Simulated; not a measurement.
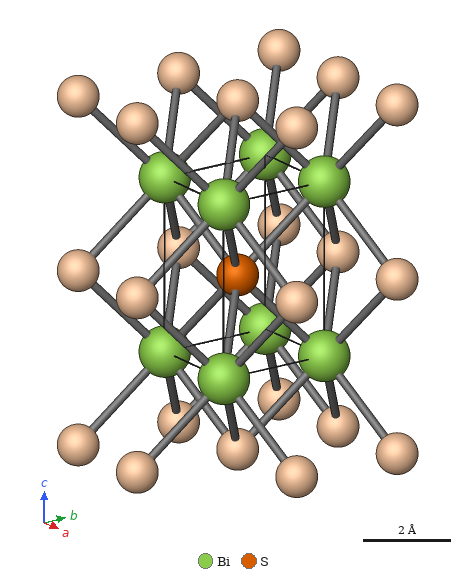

An orthographic ball-and-stick view of the structure, slightly off an axis. Thin lines show the conventional unit cell, with boundary atoms drawn in all their periodic places. Neighbours across the faces are drawn wherever a bond reaches them, in fainter colours. Cell: a = 3.72 Å, b = 3.72 Å, c = 4.09 Å, α = 90.00°, β = 90.00°, γ = 120.00°.

The model was built from a structure type filled with these elements by a generator (whether the compound takes this form wasn't checked). Earlier steps of the study, as a rule a relaxation of our own, may have changed the cell and positions, so they can lie some per cent off the listed ones. It was run through an electronic-structure code as a DFT input.

**What is this?**

The solid is BiS. It is primitive hexagonal, space group P-6m2 (No. 187). The structure type is tungsten carbide (WC) type. It has 2 atoms to the cell (1 Bi, 1 S). The coordination shell of Bi holds six S in a trigonal prismatic arrangement at about 3.0 Å. S bonds to six Bi in a trigonal prismatic arrangement at about 3.0 Å. The bonds build a three-dimensional framework.

Results below were computed with an electronic-structure code, DFT r2SCAN, scalar-relativistic, plane waves, PAW; the settings were a kinetic-energy cutoff of 500 eV, k-mesh 10×10×8, Gaussian smearing of 0.05 eV, no spin polarisation.

**What is the electronic character?**

No gap: in this calculation bands cross the Fermi level.

**What are the atomic charges by Bader's partition?**

Bi +0.92 e; S -0.92 e.

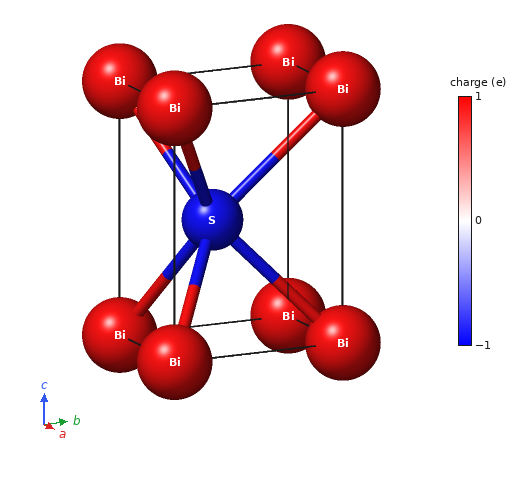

The atoms coloured by those charges. The run's cell of 2 atoms is drawn.

**Is the structure relaxed at this level of theory?**

Yes. All forces vanish to within 0.01 eV/Å. The pressure is 0.0 GPa, close to zero.

The r2SCAN single point behind this (2 atoms in its input) took 14 s of wall time on 2 threads of Intel Xeon 6975P-C (Granite Rapids), with a peak memory of 0.51 GiB. The command was `dft run input.yaml --threads 2 --pin off --max-ram 2662MiB --backend cpu --events-out ev --progress --plain --runs-dir out`. The host was shared with other jobs. The program was a development build.
